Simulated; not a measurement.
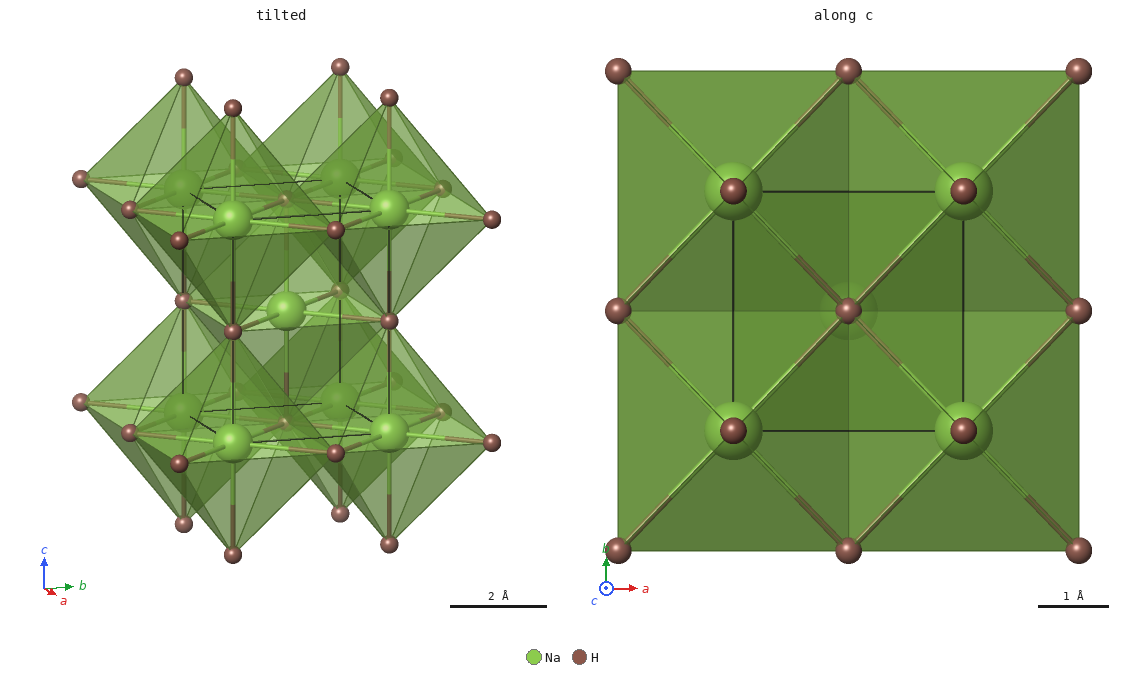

This polyhedral model is shown slightly off an axis and along the c axis. The outline marks the conventional unit cell. Some neighbours outside the box are added.

NaH, space group Immm (No. 71), a = 3.323 Å, b = 3.458 Å, c = 4.795 Å, α = 90.00°, β = 90.00°, γ = 90.00°. Its origin is a structure type filled with these elements by a generator (whether the compound takes this form wasn't checked). The cell was then strained or its atoms displaced on purpose. It was run through an electronic-structure code as a DFT input.

This one geometry was computed with an electronic-structure code (DFT, plane waves, PAW) at three levels of theory: r2SCAN, PBE and HSE06. It was relaxed with r2SCAN and then strained.

**How does the band gap change with the level of theory?**

PBE: a gap of 3.68 eV, indirect; r2SCAN: a gap of 4.28 eV, indirect; HSE06: a gap of 4.73 eV, indirect.

**Collect the results in a table.**

| level | cutoff (eV) | k-mesh of the run's cell | gap (eV) | pressure (GPa) |
| --- | --- | --- | --- | --- |
| r2SCAN | 500 | 10×10×10 | 4.28 | 0.0 |
| PBE | 420 | 10×10×10 | 3.68 | 0.6 |
| HSE06 | 420 | 6×6×6 | 4.73 | 0.2 |

Gaps are taken on the k-mesh, the band path or extra points of each run.

Wall times with 2 atoms in the input: PBE single point, 1.9 s; r2SCAN single point, 5.3 s; HSE06 single point, 30 s. They ran on 2 threads (processor not recorded). The times give a sense of scale, and aren't a controlled comparison. The program was a development build.
